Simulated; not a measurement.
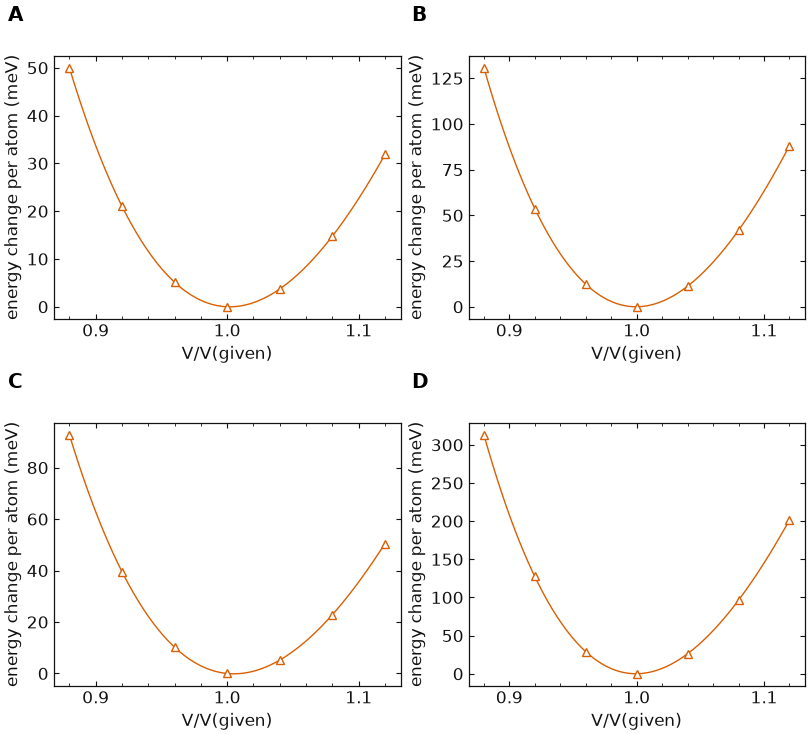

Each panel shows the energy change per atom against V/V(given) for one of these solids: Mg, Im-3m (No. 229), 22.5 Å³/atom; Mn, Fd-3m (No. 227), 14.7 Å³/atom; Os, Im-3m (No. 229), 14.5 Å³/atom; Se, Im-3m (No. 229), 20.3 Å³/atom.

How it was computed, with an electronic-structure code: plane-wave DFT, scalar-relativistic PAW made under PBE with cores redone for the functional, no dispersion; the given relaxed cell is scaled uniformly, energy at zero smearing counts from the unscaled cell, pressure at the given Fermi-Dirac smearing is positive in compression. Level: r2SCAN, no spin polarisation.

### Match the panels to the solids.

A is Mg (energy change per atom from 0.00 meV to 50.04 meV, V0 22.54 Å³/atom, B0 39 GPa); B is Mn (energy change per atom from 0 meV to 131 meV, V0 14.65 Å³/atom, B0 161 GPa); C is Se (energy change per atom from 0.00 meV to 92.85 meV, V0 20.36 Å³/atom, B0 74.2 GPa); D is Os (energy change per atom from 0 meV to 313 meV, V0 14.48 Å³/atom, B0 381 GPa).

For Mn, limits of the calculation: held non-magnetic: a magnetic state may lie lower.

Run times: 28 timed runs behind this (r2SCAN equation of state) took 3.1 to 13 s of wall time each (median 6.9 s), on one thread of Intel Xeon Platinum 8259CL (Skylake/Cascade Lake). The hosts were shared with other jobs. The program was a development build.
